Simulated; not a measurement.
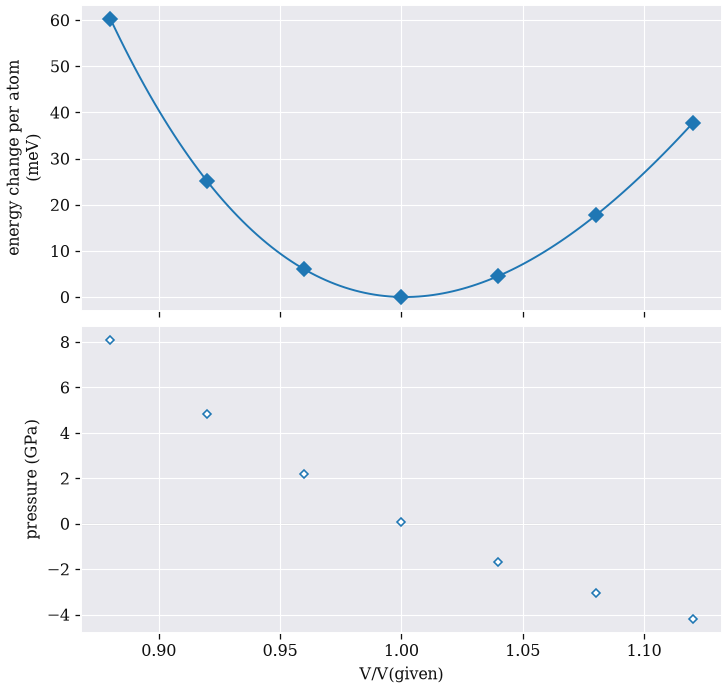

Energy change per atom and pressure against V/V(given) for Ge, space group Fm-3m (No. 225).

V(given) is 21.83 Å³/atom.

A third-order Birch–Murnaghan fit gives V0 = 21.85 Å³/atom, B0 = 47.9 GPa and B′ = 4.3. The energy change per atom is 60.33 meV at V/V(given) 0.88 and 37.65 meV at 1.12; the lowest computed point is at V/V(given) 1.00 (0.00 meV), and no other minimum shows. The pressure falls from 8.08 GPa at V/V(given) 0.88 to −4.18 GPa at 1.12, and changes sign near 1.00.

Computed with an electronic-structure code: plane-wave DFT, scalar-relativistic PAW made under PBE with cores redone for the functional, no dispersion; the given relaxed cell is scaled uniformly, energy at zero smearing counts from the unscaled cell, pressure at the given Fermi-Dirac smearing is positive in compression. Level: BLYP, no spin polarisation.

wave cutoff 420 eV; smearing width 0.1 eV; k mesh 14×14×14.

Cell as given: a = 3.137 Å, b = 3.137 Å, c = 3.137 Å, α = 60.00°, β = 60.00°, γ = 60.00°; 1 atom.

One of the inputs:
```
crystal:
  lattice:
    - [0.0, 2.1881159595, 2.1881159595]
    - [2.1881159595, 0.0, 2.1881159595]
    - [2.1881159595, 2.1881159595, 0.0]
  atoms:
    - { symbol: Ge, position: [0.0, 0.0, 0.0] }
hamiltonian:
  xc: blyp
  pseudopotentials:
    kind: paw
    paw:
      Ge: "pseudopotentials/Ge.paw"
basis:
  ecutwfc: 420
  fft_grid_basis: typed
kpoints:
  mp_grid: { grid: [14, 14, 14], shift: [0, 0, 0] }
magnetization:
  spin_polarized: false
scf:
  occupations: { method: fermi_dirac, width: 0.1 }
  lower_state_search: "off"
output:
  stress: true
```

Cost: 7 timed runs behind this (BLYP equation of state) took 0.99 to 1.3 s of wall time each (median 1 s), on 2 threads of Arm Neoverse V1. The hosts were shared, so the times are rough. The program was a development build.
